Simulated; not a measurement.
## Single-point calculation, with input and output: Sr8Ti8O23 (part 1 of 2)

System: Sr8Ti8O23 (defect cell, 39 atoms in the cell).
Method: DFT, HSE06, PAW, plane waves (unnamed code).

Figures and captions count atoms from 1; the log counts them from 0 in places.

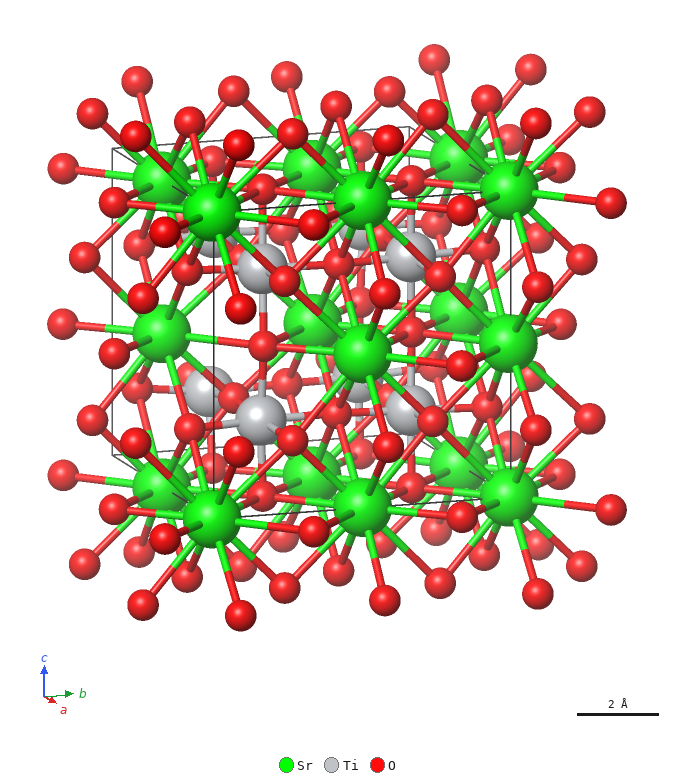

Fig. 1: The structure as given in the input (ball-and-stick view of the cell of the calculation, seen slightly off an axis; bonded neighbours outside the cell are drawn too).

**Key numbers**

| quantity | value |
| --- | --- |
| outcome | converged |
| electrons treated | 314 |
| free energy | −61479.2165 eV |
| Fermi energy | 12.578 eV |
| largest force (length of the vector) | 0.558 eV/Å |
| hardware | 8 threads of Arm Neoverse-V1, 18 GiB of memory available, shared host |
| wall time | 2 min (CPU time 15 min) |
| peak memory | 2.1 GiB |

Warnings of the run: the gap may close elsewhere in the zone. The k-point mesh may be coarse for a cell of this size, so the results may not be converged.

**Input**
```yaml
crystal:
  lattice:
    - [7.782821, 0.000000, 0.000000]
    - [0.000000, 7.782821, 0.000000]
    - [0.000000, 0.000000, 7.782821]
  atoms:
    - { symbol: Sr, position: [0.993512, 0.996984, 0.998004] }
    - { symbol: Sr, position: [0.992141, 0.994442, 0.499068] }
    - { symbol: Sr, position: [0.991970, 0.504061, 0.999159] }
    - { symbol: Sr, position: [0.992932, 0.504414, 0.500148] }
    - { symbol: Sr, position: [0.501742, 0.995525, 0.998741] }
    - { symbol: Sr, position: [0.498790, 0.996893, 0.499667] }
    - { symbol: Sr, position: [0.500446, 0.501704, 0.000925] }
    - { symbol: Sr, position: [0.501719, 0.504120, 0.498375] }
    - { symbol: Ti, position: [0.241197, 0.243846, 0.240251] }
    - { symbol: Ti, position: [0.250919, 0.257748, 0.759808] }
    - { symbol: Ti, position: [0.246387, 0.743213, 0.251720] }
    - { symbol: Ti, position: [0.248431, 0.758949, 0.748359] }
    - { symbol: Ti, position: [0.739252, 0.247780, 0.250494] }
    - { symbol: Ti, position: [0.748702, 0.249483, 0.745917] }
    - { symbol: Ti, position: [0.746249, 0.749161, 0.248230] }
    - { symbol: Ti, position: [0.747197, 0.749073, 0.749093] }
    - { symbol: O, position: [0.283831, 0.239984, 0.999770] }
    - { symbol: O, position: [0.234372, 0.755838, 0.000139] }
    - { symbol: O, position: [0.267182, 0.743218, 0.500799] }
    - { symbol: O, position: [0.733864, 0.255781, 0.000786] }
    - { symbol: O, position: [0.772679, 0.246497, 0.498372] }
    - { symbol: O, position: [0.765728, 0.746231, 0.000247] }
    - { symbol: O, position: [0.734277, 0.756589, 0.500554] }
    - { symbol: O, position: [0.005741, 0.263534, 0.237415] }
    - { symbol: O, position: [0.004239, 0.237376, 0.758412] }
    - { symbol: O, position: [0.999912, 0.737595, 0.265066] }
    - { symbol: O, position: [0.999457, 0.762358, 0.735474] }
    - { symbol: O, position: [0.500796, 0.238107, 0.273305] }
    - { symbol: O, position: [0.499821, 0.263989, 0.722438] }
    - { symbol: O, position: [0.500631, 0.762705, 0.234101] }
    - { symbol: O, position: [0.500452, 0.736371, 0.766897] }
    - { symbol: O, position: [0.236434, 0.003390, 0.266656] }
    - { symbol: O, position: [0.263904, 0.000735, 0.738937] }
    - { symbol: O, position: [0.263344, 0.497855, 0.252564] }
    - { symbol: O, position: [0.236372, 0.495283, 0.747535] }
    - { symbol: O, position: [0.764239, 0.000236, 0.244216] }
    - { symbol: O, position: [0.737592, 0.000149, 0.755876] }
    - { symbol: O, position: [0.738545, 0.501508, 0.254448] }
    - { symbol: O, position: [0.763846, 0.500872, 0.746156] }
  symmetry: { detect: false }
kpoints:
  mp_grid: { grid: [1, 1, 1], shift: [0.25, 0.25, 0.25] }
hamiltonian:
  xc: hse06
scf:
  occupations: { method: fermi_dirac, width: 0.01 }
output:
  forces: true
  eigenvalues: true
  populations: true
  eigenstates: { kpoints: [[0.25, 0.25, 0.25]], e_range: [-6.0, 6.0], localisation: true }
  write_density: true
  write_potential: true
  elf: true
  volumetric_format: npy
```

Launched with:
```bash
dft run in.yaml --threads 8 --pin off --max-ram 17100MiB --runs-dir r --events-out ev --progress --plain
```

**The program's output**
```
Pseudopotentials: kind: paw
Functional definition: HSE06
  parameter a = 0.25
  parameter omega = 0.11/bohr
  exchange = pbe_x - a*pbe_x_sr(omega) + a*exact_x_sr(omega)
  correlation = pbe_c
Crystal: 39 atoms, lattice volume = 471.423 Å³
Basis set: ecut = 420 eV, 9171 PW (Γ), exchange–correlation on 108×108×108 points (8 copies of the dense FFT grid, shifted against one another)
Bands: 196, of which v1, the nominal top of the filled ones, is band 157 counted from 1 (156 counted from 0)
Symmetry: 1 space group operations
k-points: 1
Non-local potential: Sr, projectors of the file, l = 0: 3, l = 1: 2, l = 2: 2
Non-local potential: Ti, projectors of the file, l = 0: 3, l = 1: 2, l = 2: 3, l = 3: 1
Non-local potential: O, projectors of the file, l = 0: 2, l = 1: 2, l = 2: 1
PAW form: soft (Blöchl's): semilocal exchange-correlation on the pseudo side does not see the compensation charge
PAW frozen core: Sr, regenerated for the run's functional, and the local potential with it (the file was generated under x = pbe(κ = 0.804, μ = 0.2195149727645171), c = pbe(β = 0.06672455060314922))
PAW frozen core: Ti, regenerated for the run's functional, and the local potential with it (the file was generated under x = pbe(κ = 0.804, μ = 0.2195149727645171), c = pbe(β = 0.06672455060314922))
PAW frozen core: O, regenerated for the run's functional, and the local potential with it (the file was generated under x = pbe(κ = 0.804, μ = 0.2195149727645171), c = pbe(β = 0.06672455060314922))
PAW one-centre angular grid: Sr, 110 points (default); XC on 64 Gauss nodes
PAW one-centre angular grid: Ti, 590 points (default); XC on 64 Gauss nodes
PAW one-centre angular grid: O, 110 points (default); XC on 96 Gauss nodes
Initial density: superposition of atomic densities (neutral atoms: chi_scale 0, normalization atom), corrected by the library's trained network
Initial wavefunctions: pseudopotential atomic-orbital guess
Functional: x = pbe(κ = 0.804, μ = 0.2195149727645171), c = pbe(β = 0.06672455060314922), warm-up for x = pbe(κ = 0.804, μ = 0.2195149727645171) + 0.25 (exact − pbe) at short range (hse, ω = 0.20786987370883472 Å⁻¹), c = pbe(β = 0.06672455060314922); HSE06 as pw.x's `hse` composes it (authors' and Libxc's form: `xc: wpbeh`)
SCF iter   1: F=—  HF=-61465.479686 eV  |F-HF|=—  |Δ(HF+E_count)|=         —  Δρ=8.47e-3  dr2=1.13e0  ethr=1.77e-3  ⟨swp⟩=17.0  Hψ=905  notcnv=0
preconditioner: auto → none  [insulator: Δε(μ)=0.586 eV  Ē_g=12.177 eV  σ=0.010 eV  W_gap=1.00  n_scr=122 (ndim 8)  ℏωp=26.2 eV  f_vac=0.000  D(μ)=0.00/eV (n_scr^D=0)]
SCF iter   2: F=—  HF=-61465.367148 eV  |F-HF|=—  |Δ(HF+E_count)|=   1.13e-1  Δρ=6.65e-3  dr2=3.88e-1  ethr=3.59e-4  ⟨swp⟩=9.0  Hψ=467  notcnv=0
SCF iter   3: F=—  HF=-61465.319526 eV  |F-HF|=—  |Δ(HF+E_count)|=   4.76e-2  Δρ=3.30e-3  dr2=1.46e-1  ethr=1.24e-4  ⟨swp⟩=8.0  Hψ=465  notcnv=0  defer=1
iter 4 solved again at ethr=3.97e-6 eV; its pass at ethr=4.66e-5 eV (dr2=1.25e-2 eV) is discarded
SCF iter   4: F=—  HF=-61465.302470 eV  |F-HF|=—  |Δ(HF+E_count)|=   1.71e-2  Δρ=1.11e-3  dr2=1.22e-2  ethr=3.97e-6  ⟨swp⟩=8.0  Hψ=905  notcnv=0
SCF iter   5: F=—  HF=-61465.301192 eV  |F-HF|=—  |Δ(HF+E_count)|=   1.28e-3  Δρ=3.64e-4  dr2=5.83e-4  ethr=3.88e-6  ⟨swp⟩=7.0  Hψ=449  notcnv=0
SCF iter   6: F=—  HF=-61465.301176 eV  |F-HF|=—  |Δ(HF+E_count)|=   1.68e-5  Δρ=1.20e-4  dr2=8.73e-5  ethr=1.86e-7  ⟨swp⟩=5.0  Hψ=426  notcnv=0
SCF iter   7: F=-61465.301169 eV  HF=-61465.301172 eV  |F-HF|=3.28e-6  |Δ(HF+E_count)|=   3.14e-6  Δρ=2.57e-5  dr2=4.85e-6  ethr=2.78e-8  ⟨swp⟩=4.0  Hψ=415  notcnv=0
SCF 1 stopped early in 7 iterations: F = -61465.301169 eV  dr2 = 4.85e-6
  greatest PAW one-centre occupation: 0.999 electrons in one spin orbital (limit 2), on the Ti atom at site 15 (counted from 0), in its partial waves of l = 0
Initial density: handed on by an earlier stage of this run
Initial wavefunctions: those handed on with the density
Functional: x = pbe(κ = 0.804, μ = 0.2195149727645171) + 0.25 (exact − pbe) at short range (hse, ω = 0.20786987370883472 Å⁻¹), c = pbe(β = 0.06672455060314922); HSE06 as pw.x's `hse` composes it (authors' and Libxc's form: `xc: wpbeh`)
Exchange kernel: α = 0.2500, screened, ω = 0.2079 Å⁻¹, Wigner–Seitz truncation, v(0) = 760.8953 eV·Å³, q-mesh 1×1×1, nearest image of the exchange supercell L = 7.78 Å, pair-density grid 40×40×40, without the augmentation charges, whose exchange is taken in its separable form (sized by the pseudopotential files, 54×54×54 at the most)
Frozen-core exchange: fock
SCF iter   1: F=—  HF=-61480.391041 eV  |F-HF|=—  |Δ(HF+E_count)|=         —  Δρ=2.78e-2  dr2=5.60e0  ethr=1.54e-8  ⟨swp⟩=17.0  Hψ=1382  notcnv=0
preconditioner: auto → none  [insulator: Δε(μ)=1.301 eV  Ē_g=15.078 eV  σ=0.010 eV  W_gap=1.00  n_scr=122 (ndim 8)  ℏωp=26.2 eV  f_vac=0.000  D(μ)=0.00/eV (n_scr^D=0)]
SCF iter   2: F=—  HF=-61480.184032 eV  |F-HF|=—  |Δ(HF+E_count)|=   2.07e-1  Δρ=3.23e-2  dr2=6.92e0  ethr=1.54e-8  ⟨swp⟩=10.0  Hψ=1307  notcnv=0
SCF iter   3: F=—  HF=-61479.073452 eV  |F-HF|=—  |Δ(HF+E_count)|=    1.11e0  Δρ=7.13e-3  dr2=4.71e-1  ethr=1.54e-8  ⟨swp⟩=9.0  Hψ=1195  notcnv=0
SCF iter   4: F=—  HF=-61479.004696 eV  |F-HF|=—  |Δ(HF+E_count)|=   6.88e-2  Δρ=3.49e-3  dr2=7.51e-2  ethr=1.54e-8  ⟨swp⟩=6.0  Hψ=909  notcnv=0
SCF iter   5: F=—  HF=-61479.228464 eV  |F-HF|=—  |Δ(HF+E_count)|=   2.24e-1  Δρ=2.93e-3  dr2=5.62e-2  ethr=1.54e-8  ⟨swp⟩=6.0  Hψ=991  notcnv=0
SCF iter   6: F=—  HF=-61479.216942 eV  |F-HF|=—  |Δ(HF+E_count)|=   1.15e-2  Δρ=1.07e-3  dr2=9.49e-3  ethr=1.54e-8  ⟨swp⟩=6.0  Hψ=855  notcnv=0
SCF iter   7: F=—  HF=-61479.216388 eV  |F-HF|=—  |Δ(HF+E_count)|=   5.54e-4  Δρ=7.74e-4  dr2=5.90e-3  ethr=1.54e-8  ⟨swp⟩=6.0  Hψ=758  notcnv=0
SCF iter   8: F=—  HF=-61479.221944 eV  |F-HF|=—  |Δ(HF+E_count)|=   5.56e-3  Δρ=7.69e-4  dr2=4.55e-3  ethr=1.54e-8  ⟨swp⟩=5.0  Hψ=801  notcnv=0
SCF iter   9: F=—  HF=-61479.221973 eV  |F-HF|=—  |Δ(HF+E_count)|=   2.97e-5  Δρ=4.59e-4  dr2=1.71e-3  ethr=1.54e-8  ⟨swp⟩=5.0  Hψ=581  notcnv=0
SCF iter  10: F=—  HF=-61479.222314 eV  |F-HF|=—  |Δ(HF+E_count)|=   3.41e-4  Δρ=2.82e-4  dr2=8.06e-4  ethr=1.54e-8  ⟨swp⟩=5.0  Hψ=673  notcnv=0
SCF 2 stopped early in 12 iterations: F = -61479.222229 eV  dr2 = 5.67e-5
  Residual-converged pass: ⟨swp⟩=4.0  Hψ=576  notcnv=0  max |occ|·‖R‖ = 5.9e-6 eV (tolerance 6.7e-6 eV)  dr2=5.70e-5  dr2_onsite=2.98e-6  max |Δocc| = 0.0e0
  greatest PAW one-centre occupation: 1.000 electrons in one spin orbital (limit 2), on the Ti atom at site 15 (counted from 0), in its partial waves of l = 0
hybrid outer 1: dexx = +2.722e-1 eV, tail = 4.46e-4 eV
SCF iter   1: F=—  HF=-61479.216536 eV  |F-HF|=—  |Δ(HF+E_count)|=         —  Δρ=9.74e-5  dr2=8.46e-5  ethr=7.10e-7  ⟨swp⟩=7.0  Hψ=463  notcnv=0
preconditioner: auto → none  [insulator: Δε(μ)=0.849 eV  Ē_g=14.439 eV  σ=0.010 eV  W_gap=1.00  n_scr=122 (ndim 8)  ℏωp=26.2 eV  f_vac=0.000  D(μ)=0.00/eV (n_scr^D=0)]
SCF iter   2: F=—  HF=-61479.216550 eV  |F-HF|=—  |Δ(HF+E_count)|=   1.36e-5  Δρ=9.56e-5  dr2=7.86e-5  ethr=2.37e-8  ⟨swp⟩=5.0  Hψ=467  notcnv=0
SCF iter   3: F=—  HF=-61479.216540 eV  |F-HF|=—  |Δ(HF+E_count)|=   1.00e-5  Δρ=4.04e-5  dr2=6.32e-6  ethr=2.37e-8  ⟨swp⟩=4.0  Hψ=367  notcnv=0
SCF iter   4: F=—  HF=-61479.216539 eV  |F-HF|=—  |Δ(HF+E_count)|=   4.61e-7  Δρ=1.84e-5  dr2=1.76e-6  ethr=1.88e-9  ⟨swp⟩=6.0  Hψ=419  notcnv=0
SCF iter   5: F=—  HF=-61479.216539 eV  |F-HF|=—  |Δ(HF+E_count)|=   3.15e-7  Δρ=7.18e-6  dr2=2.26e-7  ethr=5.37e-10  ⟨swp⟩=5.0  Hψ=389  notcnv=0  defer=3
SCF iter   6: F=—  HF=-61479.216539 eV  |F-HF|=—  |Δ(HF+E_count)|=   5.97e-9  Δρ=4.17e-6  dr2=8.26e-8  ethr=6.59e-11  ⟨swp⟩=6.0  Hψ=479  notcnv=0
SCF iter   7: F=—  HF=-61479.216539 eV  |F-HF|=—  |Δ(HF+E_count)|=   8.90e-9  Δρ=2.19e-6  dr2=1.53e-8  ethr=2.41e-11  ⟨swp⟩=6.0  Hψ=400  notcnv=0  defer=3
SCF iter   8: F=-61479.216539 eV  HF=-61479.216539 eV  |F-HF|=2.15e-9  |Δ(HF+E_count)|=   1.26e-9  Δρ=9.78e-7  dr2=3.58e-9  ethr=4.96e-12 (applied; sched 4.56e-12)  ⟨swp⟩=6.0  Hψ=431  notcnv=0  defer=3
SCF 3 converged in 8 iterations: F = -61479.216539 eV  dr2 = 3.58e-9
  Residual-converged pass: ⟨swp⟩=3.0  Hψ=408  notcnv=0  max |occ|·‖R‖ = 1.5e-6 eV (tolerance 2.0e-6 eV)  dr2=3.62e-9  dr2_onsite=2.80e-10  max |Δocc| = 0.0e0
hybrid outer 2: dexx = +1.976e-5 eV, tail = 6.92e-8 eV, Δε = 7.83e-3 eV (about 1.13e-4 eV left of the loop's levels), ΔF = 2.13e-2 eV/Å (tail 1.85e-3)
```
